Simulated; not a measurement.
## Electronic structure of PbSe in real space

Input

```
crystal:
  lattice:
    - [4.0874497989, -3.82e-07, 0.0]
    - [-2.0437245687, 3.5398355535, 0.0]
    - [0.0, 0.0, 26.410224]
  atoms:
    - { symbol: Pb, position: [0.0, 0.0, 0.2736477807] }
    - { symbol: Se, position: [0.6666666667, 0.3333333333, 0.3321782055] }
  periodic: [true, true, false]
basis:
  ecutwfc: 420
kpoints:
  mp_grid: { grid: [12, 12, 1] }
  band_path:
    path:
      - [0.0, 0.0, 0.0]
      - [0.5, 0.0, 0.0]
      - [0.33333333, 0.33333333, 0.0]
      - [0.0, 0.0, 0.0]
    npoints: 14
hamiltonian:
  xc: lda
scf:
  occupations: { method: gaussian, width: 0.02 }
  n_extra_bands: 6
output:
  forces: true
  stress: true
  eigenvalues: true
  populations: true
  dos: { projected: true, de: 0.02, nscf_kmesh: { grid: [18, 18, 1] } }
  bader: true
  write_density: true
  write_potential: true
  elf: true
  volumetric_format: npy
```

Run with:

```sh
dft run input.yaml --threads 1 --pin off --max-ram 2048MiB --backend cpu --events-out ev --progress --plain --runs-dir out
```

A structure generated by program, which may or may not match a known phase; not relaxed (largest force 0.5 eV/Å).

All numbers below come from DFT LDA, scalar-relativistic, plane waves, PAW.

In a PAW calculation such maps are meaningful between the atoms, not at the nuclei.

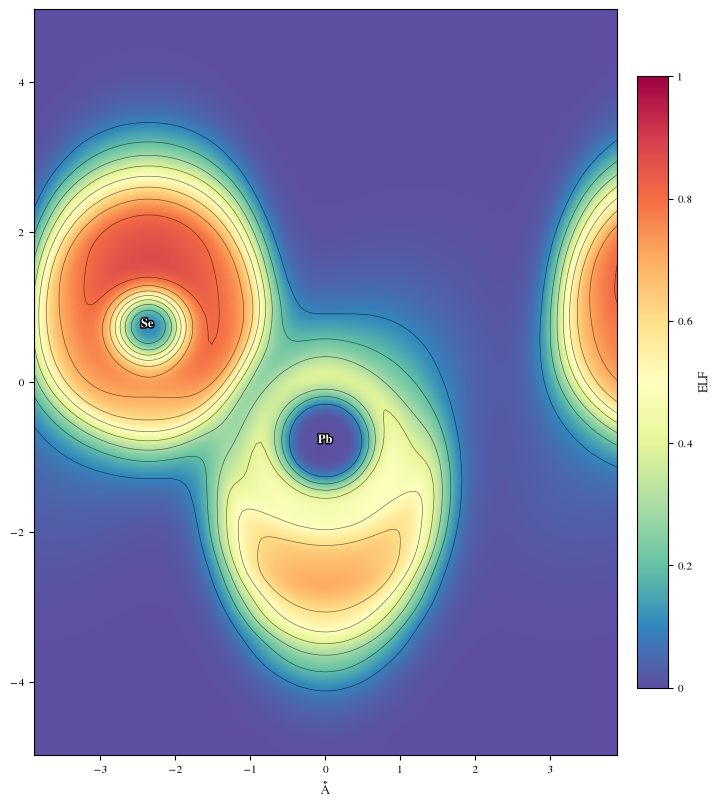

Figure 1. ELF on the (110) plane of the calculation cell, a cut from vacuum to vacuum.

Question: What do the fields say about this system?

Answer:
- The plane passes through Pb and Se nuclei.
- Pb–Se (2.82 Å): the ELF is about 0.45 at the midpoint and 0.25 at its lowest between the atoms.
- The ELF also peaks beside Se, away from the bonds: lone-pair regions.

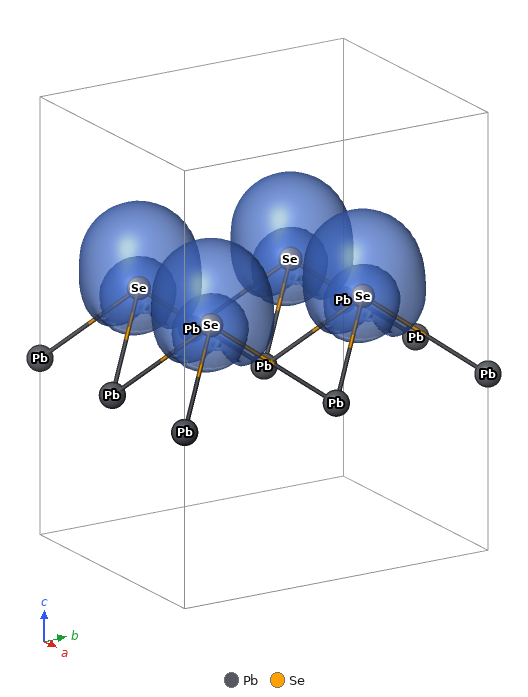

Figure 2. Isosurface of the electron localisation function at 0.75 (blue), seen slightly off an axis. Only the valence region is drawn (cores and ρ < 0.01 e/Å³ removed). Sticks mark near contacts.

Question: What do the ELF domains correspond to?

Answer: The surface consists of one region wrapped around Se (its valence shell), counted in one cell of 2 atoms. Counts are for one cell; the picture repeats the cell along the surface.

Question: Does the calculation make it a metal, or give it a gap?

Answer: It is gapped, with a Kohn–Sham gap of 1.8 eV on the k-point mesh, an upper bound to the gap of this method.

Question: Which way does charge flow, and how much by Bader's partition?

Answer: Electrons move from Pb towards Se. Bader charges: Pb +0.57 and Se −0.57 e.

Run time: the LDA single point behind this (2 atoms in its input) needed 57 s of wall time on one thread of Intel Xeon Platinum 8488C (Sapphire Rapids), with a peak memory of 0.62 GiB. The host was shared, and the program was a development build.
